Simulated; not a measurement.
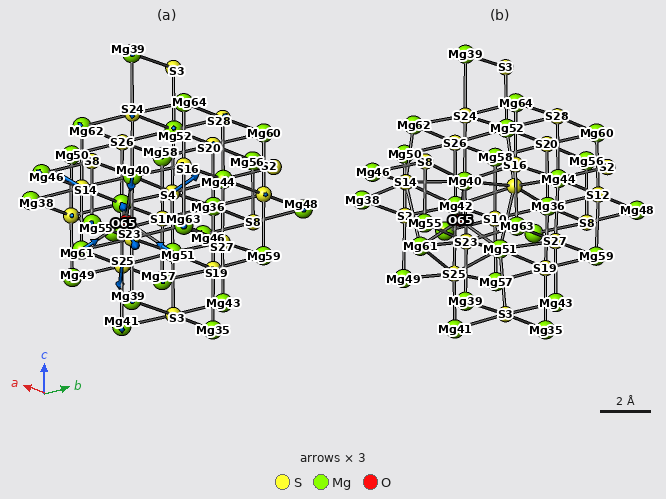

The structure of a defect cell of composition S$_{32}$Mg$_{32}$O (cell charge −2) before (left) and after (right) a relaxation, at one scale. The blue arrows give the displacements, 3 times their true length.

A ball-and-stick model of the atoms within 5.8 Å of the atom that moves most (axes of the cell of the calculation (origin shifted)), seen from a free direction.

All numbers below come from an electronic-structure code, DFT, PBEsol, PAW, plane waves. Settings: plane-wave cutoff 420 eV; k-point mesh 1 × 1 × 1; mesh shifted by (0.25, 0.25, 0.25); no spin polarisation; atoms relaxed in a fixed cell; force threshold 0.03 eV/Å; at most 80 steps.

Question: Describe what moved and what it gained.

Answer: After 5 geometry steps the energy has fallen by 4.333 eV per cell of the calculation. Largest force component: 2.1 eV/Å at the start, 0.027 eV/Å at the end. The atom that moves furthest is an S atom (0.47 Å along [−1 1 1]). By element the largest moves are S 0.47 Å, Mg 0.31 Å, O 0.07 Å. The lattice vectors keep their values. Near-neighbour distances that change, for instance: O–S 2.228 → 2.696 Å, O–S 2.234 → 2.668 Å, O–S 2.276 → 2.663 Å, Mg–O 2.271 → 1.960 Å. Among the angles between lasting bonds that change: Mg–S–Mg 91.8° → 72.0°, Mg–S–Mg 179.4° → 160.4°, Mg–S–Mg 90.7° → 71.8°. Cost: 5.2 s on 1 × NVIDIA GB200 with 8 threads of Arm Neoverse-V2, peak memory 1.9 GiB.

Limits of the set-up: the cell is charged, on a uniform background, and energies carry no finite-size correction.
